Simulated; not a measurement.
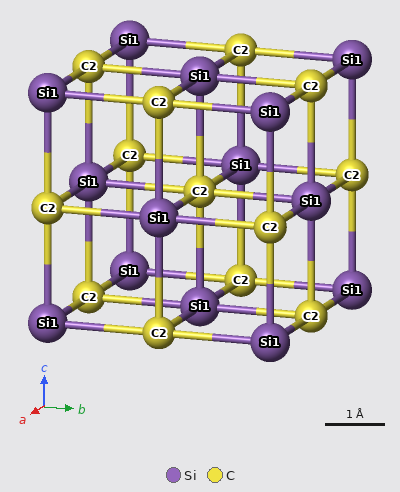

Figure 1. The input geometry (ball-and-stick view of the cell 4 times as large as that of the calculation, set on its symmetry axes, seen slightly off an axis; atoms are numbered from 1 in the order of the input). Near neighbours in the crystal (not all of them lie inside the picture): Si has 6 C at 2.02 Å; C has 6 Si at 2.02 Å.

**Run report: SiC, geometry relaxation**

SiC (2 atoms in the cell), computed with DFT PBEsol, scalar-relativistic, plane waves, PAW, no spin polarisation.

The structure was built on a prototype by a generator; it need not be a known phase. Figures and captions count atoms from 1; the log counts them from 0 in places.

### The input
```yaml
crystal:
  lattice:
    - [0.0, 2.0171625861, 2.0171625861]
    - [2.0171625861, 0.0, 2.0171625861]
    - [2.0171625861, 2.0171625861, 0.0]
  atoms:
    - { symbol: Si, position: [0.0, 0.0, 0.0] }
    - { symbol: C, position: [0.5, 0.5, 0.5] }
basis:
  ecutwfc: 420
kpoints:
  mp_grid: { grid: [20, 20, 20] }
hamiltonian:
  xc: pbesol
scf:
  occupations: { method: fermi_dirac, width: 0.15 }
output:
  forces: true
  stress: true
  eigenvalues: true
  write_density: true
  write_potential: true
  elf: true
  volumetric_format: npy
relax:
  adjacent_minimum: "off"
  f_tol: 0.001
  max_steps: 60
  cell: { stress_tol: 0.01 }
```

Run as:
```bash
dft run input.yaml --threads 4 --pin off --max-ram 10240MiB --backend cpu --events-out ev --progress --plain --runs-dir out
```

### Log
```
Engine: dft, x86_64-unknown-linux-gnu
Pseudopotentials: kind: paw
Pseudopotential: Si, paw, valence charge 4, recommended cutoff 420 eV (normal), Si.paw
Pseudopotential: C, paw, valence charge 4, recommended cutoff 420 eV (normal), C.paw
Functional definition: PBEsol
  exchange = pbesol_x
  correlation = pbesol_c
Crystal: 2 atoms, lattice volume = 16.415 Å³
Basis set: ecut = 420 eV, 331 PW (Γ), exchange–correlation on 40×40×40 points (8 copies of the dense FFT grid, shifted against one another)
Bands: 8, of which v1, the nominal top of the filled ones, is band 4 counted from 1 (3 counted from 0)
Symmetry: 48 space group operations
Space group: Fm-3m (ITA 225), of the structure as read, at distance tolerance 2.5e-5 Å
k-points: 256 of 8000
Non-local potential: Si, projectors of the file, l = 0: 2, l = 1: 2, l = 2: 2
Non-local potential: C, projectors of the file, l = 0: 2, l = 1: 2, l = 2: 1
PAW form: soft (Blöchl's): semilocal exchange-correlation on the pseudo side does not see the compensation charge
PAW frozen core: Si, regenerated for the run's functional, and the local potential with it (the file was generated under x = pbe(κ = 0.804, μ = 0.2195149727645171), c = pbe(β = 0.06672455060314922))
PAW frozen core: C, regenerated for the run's functional, and the local potential with it (the file was generated under x = pbe(κ = 0.804, μ = 0.2195149727645171), c = pbe(β = 0.06672455060314922))
PAW one-centre angular grid: Si, 110 points (default); XC on 64 Gauss nodes
PAW one-centre angular grid: C, 110 points (default); XC on 64 Gauss nodes
Initial density: superposition of atomic densities (neutral atoms: chi_scale 0, normalization atom), corrected by the library's trained network
Initial wavefunctions: pseudopotential atomic-orbital guess
Functional: x = pbesol(κ = 0.804, μ = 0.12345679012345678), c = pbesol(β = 0.046)
SCF iter   1: F=—  HF=-867.406205 eV  |F-HF|=—  |Δ(HF+E_count)|=         —  Δρ=2.49e-3  dr2=4.98e-4  ethr=1.77e-3  ⟨swp⟩=5.3  Hψ=15369  notcnv=0
preconditioner: auto → none  [metal: Δε(μ)=0.009 eV  Ē_g=15.135 eV  σ=0.150 eV  W_gap=0.01  n_scr=0 (ndim 8)  ℏωp=25.9 eV  f_vac=0.000  D(μ)=0.24/eV (n_scr^D=0)]
SCF iter   2: F=—  HF=-867.406098 eV  |F-HF|=—  |Δ(HF+E_count)|=   1.07e-4  Δρ=1.18e-3  dr2=8.52e-5  ethr=6.22e-6  ⟨swp⟩=2.1  Hψ=4735  notcnv=0
SCF iter   3: F=—  HF=-867.406127 eV  |F-HF|=—  |Δ(HF+E_count)|=   2.85e-5  Δρ=2.85e-4  dr2=8.13e-6  ethr=1.07e-6  ⟨swp⟩=2.3  Hψ=3129  notcnv=0
SCF iter   4: F=—  HF=-867.406127 eV  |F-HF|=—  |Δ(HF+E_count)|=   2.30e-7  Δρ=5.22e-5  dr2=2.40e-7  ethr=1.02e-7  ⟨swp⟩=2.3  Hψ=2911  notcnv=0
iter 5 did not close the SCF: its close was put off for the readings that it lacked (scf_convergence_deferred on its scf_iter line)
SCF iter   5: F=-867.406127 eV  HF=-867.406127 eV  |F-HF|=1.28e-8  |Δ(HF+E_count)|=   1.35e-7  Δρ=1.11e-5  dr2=1.91e-8  ethr=3.00e-9  ⟨swp⟩=2.6  Hψ=3189  notcnv=0
SCF iter   6: F=-867.406127 eV  HF=-867.406127 eV  |F-HF|=8.87e-10  |Δ(HF+E_count)|=   3.90e-9  Δρ=3.03e-6  dr2=1.38e-9  ethr=2.39e-10  ⟨swp⟩=4.9  Hψ=9459  notcnv=0
SCF 1 converged in 6 iterations: F = -867.406127 eV  dr2 = 1.38e-9
  greatest PAW one-centre occupation: 0.644 electrons in one spin orbital (limit 2), on the C atom at site 1 (counted from 0), in its partial waves of l = 0
relax step   1: F+E_penalty+E_count = -867.40612691 eV  Δ(F+E_penalty+E_count) = +0.000e0 eV  max|allowed force component| = 2.728e-30 eV/Å  Δτ_max = 0.0000 Å  P = +0.404 GPa  Ω = 16.415 Å³  (6 SCF iters, dr2 threshold 1.00e-7 eV, accepted)
Crystal: 2 atoms, lattice volume = 16.427 Å³
Initial density: handed on by an earlier stage of this run
Initial wavefunctions: those handed on with the density
iter 1 solved again at ethr=8.22e-8 eV; its pass at ethr=3.10e-3 eV (dr2=6.58e-6 eV) is discarded
SCF iter   1: F=—  HF=-867.406130 eV  |F-HF|=—  |Δ(HF+E_count)|=         —  Δρ=1.90e-4  dr2=6.57e-6  ethr=8.22e-8  ⟨swp⟩=1.0  Hψ=15291  notcnv=0
preconditioner: auto → none  [metal: Δε(μ)=0.007 eV  Ē_g=15.121 eV  σ=0.150 eV  W_gap=0.01  n_scr=0 (ndim 8)  ℏωp=25.9 eV  f_vac=0.000  D(μ)=0.25/eV (n_scr^D=0)]
SCF iter   2: F=—  HF=-867.406127 eV  |F-HF|=—  |Δ(HF+E_count)|=   2.83e-6  Δρ=4.48e-5  dr2=2.72e-7  ethr=8.22e-8  ⟨swp⟩=2.3  Hψ=2939  notcnv=0
SCF iter   3: F=-867.406127 eV  HF=-867.406127 eV  |F-HF|=3.09e-9  |Δ(HF+E_count)|=   9.05e-8  Δρ=1.19e-5  dr2=1.22e-8  ethr=2.50e-9  ⟨swp⟩=8.6  Hψ=12327  notcnv=0
SCF 2 converged in 3 iterations: F = -867.406127 eV  dr2 = 1.22e-8
relax step   2: F+E_penalty+E_count = -867.40612714 eV  Δ(F+E_penalty+E_count) = -2.318e-7 eV  max|allowed force component| = 2.819e-30 eV/Å  Δτ_max = 0.0000 Å  P = +0.223 GPa  Ω = 16.427 Å³  energy of the carried Pulay correction = -2.215e-5 eV  (3 SCF iters, dr2 threshold 2.00e-7 eV, accepted)
Crystal: 2 atoms, lattice volume = 16.441 Å³
iter 1 solved again at ethr=1.33e-7 eV; its pass at ethr=3.10e-3 eV (dr2=1.06e-5 eV) is discarded
SCF iter   1: F=—  HF=-867.406114 eV  |F-HF|=—  |Δ(HF+E_count)|=         —  Δρ=2.40e-4  dr2=1.06e-5  ethr=1.33e-7  ⟨swp⟩=1.0  Hψ=15288  notcnv=0
preconditioner: auto → none  [metal: Δε(μ)=0.007 eV  Ē_g=15.111 eV  σ=0.150 eV  W_gap=0.01  n_scr=0 (ndim 8)  ℏωp=25.9 eV  f_vac=0.000  D(μ)=0.25/eV (n_scr^D=0)]
SCF iter   2: F=—  HF=-867.406110 eV  |F-HF|=—  |Δ(HF+E_count)|=   4.00e-6  Δρ=5.98e-5  dr2=4.54e-7  ethr=1.33e-7  ⟨swp⟩=2.3  Hψ=2938  notcnv=0
SCF iter   3: F=-867.406110 eV  HF=-867.406110 eV  |F-HF|=5.67e-9  |Δ(HF+E_count)|=   1.47e-7  Δρ=1.83e-5  dr2=2.91e-8  ethr=1.56e-9  ⟨swp⟩=8.9  Hψ=13698  notcnv=0
SCF 3 converged in 3 iterations: F = -867.406110 eV  dr2 = 2.91e-8
relax step   3: F+E_penalty+E_count = -867.40610955 eV  Δ(F+E_penalty+E_count) = +1.759e-5 eV  max|allowed force component| = 1.035e-30 eV/Å  Δτ_max = 0.0000 Å  P = -0.000 GPa  Ω = 16.441 Å³  energy of the carried Pulay correction = -4.957e-5 eV  (3 SCF iters, dr2 threshold 1.25e-7 eV, accepted)
Initial wavefunctions: pseudopotential atomic-orbital guess (no wavefunctions were taken with the density)
iter 1 solved again at ethr=1.67e-8 eV; its pass at ethr=3.10e-3 eV (dr2=1.33e-6 eV) is discarded
SCF iter   1: F=—  HF=-867.406174 eV  |F-HF|=—  |Δ(HF+E_count)|=         —  Δρ=1.99e-5  dr2=3.11e-8  ethr=1.67e-8  ⟨swp⟩=3.0  Hψ=21673  notcnv=0
preconditioner: auto → none  [metal: Δε(μ)=0.008 eV  Ē_g=15.112 eV  σ=0.150 eV  W_gap=0.01  n_scr=0 (ndim 8)  ℏωp=25.9 eV  f_vac=0.000  D(μ)=0.25/eV (n_scr^D=0)]
SCF iter   2: F=—  HF=-867.406174 eV  |F-HF|=—  |Δ(HF+E_count)|=   8.48e-7  Δρ=9.51e-6  dr2=7.32e-9  ethr=3.88e-10  ⟨swp⟩=1.1  Hψ=2083  notcnv=0
SCF iter   3: F=—  HF=-867.406174 eV  |F-HF|=—  |Δ(HF+E_count)|=  9.46e-10  Δρ=9.98e-7  dr2=1.61e-10  ethr=9.15e-11  ⟨swp⟩=2.0  Hψ=3022  notcnv=0
SCF iter   4: F=—  HF=-867.406174 eV  |F-HF|=—  |Δ(HF+E_count)|=  4.68e-11  Δρ=2.04e-7  dr2=2.18e-12  ethr=2.01e-12  ⟨swp⟩=2.4  Hψ=2946  notcnv=0
SCF iter   5: F=-867.406174 eV  HF=-867.406174 eV  |F-HF|=2.27e-13  |Δ(HF+E_count)|=  2.96e-12  Δρ=4.18e-8  dr2=7.44e-14  ethr=1.00e-12  ⟨swp⟩=4.1  Hψ=6321  notcnv=0
SCF 4 converged in 5 iterations: F = -867.406174 eV  dr2 = 7.44e-14
relax step   4: F+E_penalty+E_count = -867.40617362 eV  Δ(F+E_penalty+E_count) = -6.406e-5 eV  max|allowed force component| = 2.284e-30 eV/Å  Δτ_max = 0.0000 Å  P = +0.005 GPa  Ω = 16.441 Å³  stress off target by 4.73e-3 GPa  SCF on the basis re-selected at this cell (its energy is not comparable with the rows above)  (5 SCF iters)
```

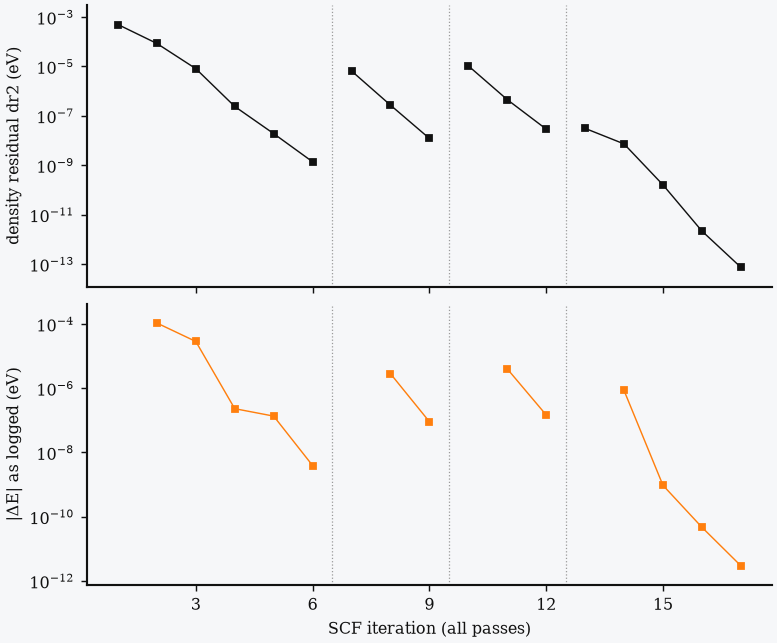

Figure 2. Convergence of the self-consistent field: density residual dr2 and size of the energy change against the SCF iteration. The dotted lines part the SCF passes of the relaxation: geometry steps, rejected trials and re-solves on a re-selected basis. The passes take 6, 3, 3 and 5 iterations.

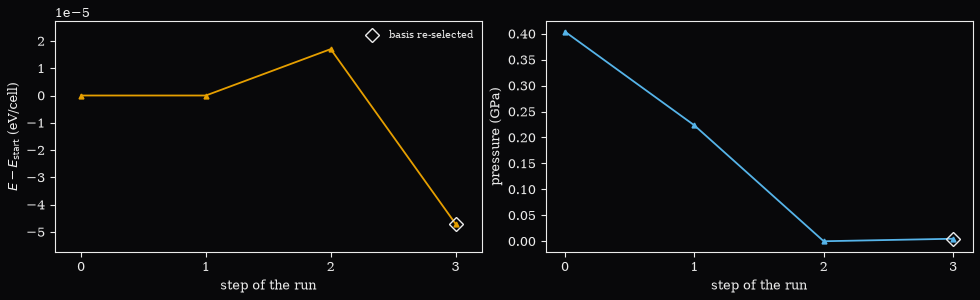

Figure 3. Progress of the relaxation, step by step (the first geometry is step 0 here and step 1 in the log). Over 2 geometry steps the energy rises by next to nothing (0.0 meV per cell of the calculation). All forces vanish by symmetry, so only the cell relaxes. Pressure: 0.40 GPa at the start and 0.00 GPa at the end. No atom moves by more than 0.005 Å relative to the cell. Cell: a = b = c 4.034 → 4.036 Å (+0.1 %). Volume +0.2 %. The space group stays Fm-3m (No. 225). A last SCF at the same geometry on a re-selected plane-wave basis shifts the energy by −0.1 meV per cell of the calculation.

```
basis re-selected at this cell: Δ(F+E_penalty+E_count) = -6.406e-5 eV, ΔP = +0.005 GPa vs the last step (what re-selecting the basis moved, of the pressure what is left beyond the Pulay correction that the steps carried, after the strain that the cell walked since its last selection, with what the two solves' SCF thresholds leave and, on support functions, any second-order correction that the steps lacked; it is no measure of the basis error at this ecutwfc). This SCF's stress stands 4.73e-3 GPa from its target on what of the cell is left free (relax.cell.stress_tol is 1.00e-2 GPa) and its largest allowed force component is 2.28e-30 eV/Å (relax.f_tol is 1.00e-3 eV/Å): within both
SCF converged after 5 iterations
Free energy (F): -867.406174 eV
Harris-Foulkes:  -867.406174 eV  (|F-HF|=2.27e-13)
Internal energy: -867.387721 eV  (E = F + TS)
E sigma→0 (E₀):  -867.396947 eV
Entropy (-TS):   -0.018453 eV (-9.226 meV/atom)
Fermi energy:    14.240506 eV
--- Per-component energies (eV) ---
  E_band       = 55.334220
  E_kinetic    = 139.824759
  E_local      = -52.148482  (includes V_loc(G=0)·N_el)
  E_nonlocal   = 49.913798
  E_hartree    = 19.040928
  E_xc         = -106.122966
  E_vxc        = -111.248937  (∫ρ·V_xc dr)
  E_paw        = -594.048903  (= ΣΔE_a)
  E_vpaw       = -9.088785  (= ΣTr[D̂ρ^β])
  E_aug_tail   = 0.000012  (compensation charges beyond the density's cutoff)
  E_ewald      = -323.899526
  E_core_change = 0.052661  (= ΣΔE_core)
  E_smearing   = -0.018453  (= −TS)
  E_closure    = -0.000000  (closes the sum)
  Σ components = -867.406174   (vs F -867.406174, Δ=0.00e0)
--- Forces (eV/Å), atoms counted from 1 ---
  atom   1  Si    -0.00000000     0.00000000     0.00000000
  atom   2  C      0.00000000    -0.00000000     0.00000000
  max |Σ_I F_I| component: 4.37e-30 eV/Å
--- Stress (GPa, compression-positive) ---
        0.004733       0.000000       0.000000
        0.000000       0.004733       0.000000
        0.000000      -0.000000       0.004733
  P = ⅓ Tr σ = 0.0047 GPa (0.047 kbar)
--- Band table (eV; the first three rows and the last of 256) ---
  k-point 0: bands = ["-4.3667", "14.2168", "14.2168", "14.2168", "21.8695", "23.0744", "23.0744", "23.0744"]
  k-point 1: bands = ["-4.3054", "13.8644", "14.1767", "14.1767", "21.9881", "22.9743", "23.1862", "23.1862"]
  k-point 2: bands = ["-4.1218", "12.9323", "14.0659", "14.0659", "21.9518", "23.1224", "23.4193", "23.4193"]
  k-point 255: bands = ["3.3588", "6.1920", "6.1920", "7.0465", "18.9012", "22.1959", "23.9397", "23.9397"]
--- Relaxed structure (3 steps of the walk, 3 accepted, 1 SCFs on fresh bases) ---
  F+E_penalty+E_count = -867.40617362 eV   max|allowed force component| = 2.284e-30 eV/Å   (the final SCF, on the basis selected at the relaxed cell)
  cell:  # Å, volume = 16.4410 Å³
    - [7.069828695642632e-34, 2.018209945147438, 2.018209945147438]
    - [2.018209945147438, 1.917133727376966e-33, 2.018209945147438]
    - [2.018209945147438, 2.018209945147438, 7.643058049343385e-34]
  atoms:
    - { symbol: Si, position: [-2.7194834677478325e-38, 2.3309858295789048e-38, 2.3309858288100444e-38] }
    - { symbol: C, position: [0.5, 0.5, 0.5] }
```

### Trajectory as extended XYZ (Å, eV, eV/Å), 4 frames, from step=1 to step=4
```
2
Lattice="0.0000 2.0172 2.0172 2.0172 0.0000 2.0172 2.0172 2.0172 0.0000" Properties=species:S:1:pos:R:3:forces:R:3 step=1 energy=-867.40613 pressure_GPa=0.40
Si    0.0000    0.0000    0.0000    0.0000   0.0000   0.0000
C     2.0172    2.0172    2.0172    0.0000   0.0000   0.0000
2
Lattice="0.0000 2.0176 2.0176 2.0176 0.0000 2.0176 2.0176 2.0176 0.0000" Properties=species:S:1:pos:R:3:forces:R:3 step=2 energy=-867.40613 pressure_GPa=0.22
Si    0.0000    0.0000    0.0000    0.0000   0.0000   0.0000
C     2.0176    2.0176    2.0176    0.0000   0.0000   0.0000
2
Lattice="0.0000 2.0182 2.0182 2.0182 0.0000 2.0182 2.0182 2.0182 0.0000" Properties=species:S:1:pos:R:3:forces:R:3 step=3 energy=-867.40611 pressure_GPa=-0.00
Si    0.0000    0.0000    0.0000    0.0000   0.0000   0.0000
C     2.0182    2.0182    2.0182    0.0000   0.0000   0.0000
2
Lattice="0.0000 2.0182 2.0182 2.0182 0.0000 2.0182 2.0182 2.0182 0.0000" Properties=species:S:1:pos:R:3:forces:R:3 step=4 energy=-867.40617 pressure_GPa=0.00
Si    0.0000    0.0000    0.0000    0.0000   0.0000   0.0000
C     2.0182    2.0182    2.0182    0.0000   0.0000   0.0000
```

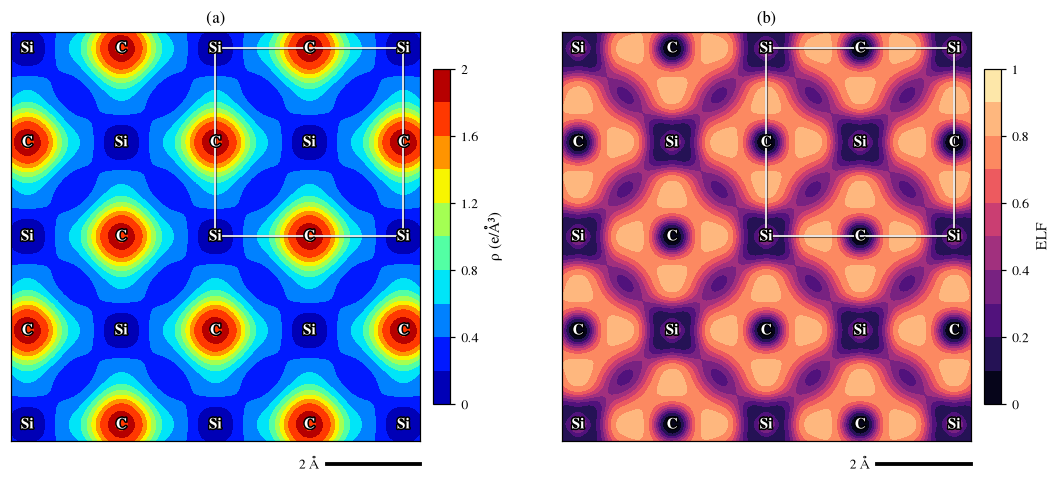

Figure 4. (a) valence pseudo-density; (b) ELF on the (010) plane of the conventional cell. The plane passes through Si and C nuclei. Si–C (2.02 Å): ρ at the midpoint is about 0.67 e/Å³; the ELF peaks at about 0.85 between the atoms, as expected for localised, shared-pair bonding. Away from the nuclei the density in this plane falls to 0.29 e/Å³ at its lowest. In a PAW calculation such maps are meaningful between the atoms, not at the nuclei.

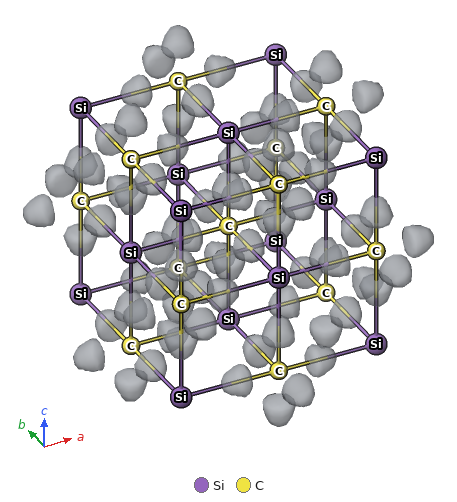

Figure 5. Isosurface of the ELF at 0.8 (grey), seen at an oblique angle. Only the valence region is drawn (cores and ρ < 0.01 e/Å³ removed). Sticks mark near contacts. The outline is the cell set on symmetry axes. Along the contacts the grid gives the following. Si–C (2.02 Å): the ELF peaks at about 0.85 between the atoms, which marks a covalent bond.

### Key numbers

```tsv
quantity	value
outcome	converged
space group (tolerance 0.01 Å)	Fm-3m (225)
electrons treated	8
free energy	−867.4062 eV
Fermi energy	14.241 eV
gap on the k-point mesh	none (metallic)
pressure	0.00 GPa
final volume	16.44 Å³
largest force (length of the vector) at the end	under 0.001 eV/Å
final cell	a = 2.854 Å, b = 2.854 Å, c = 2.854 Å, α = 60.00°, β = 60.00°, γ = 60.00°
hardware	4 threads of AMD EPYC (Zen 5), 64 GiB of memory available, shared host
wall time	1.2 s (CPU time 4.1 s)
peak memory	0.42 GiB
```

### Remarks

Results are sensitive to the k-point mesh.
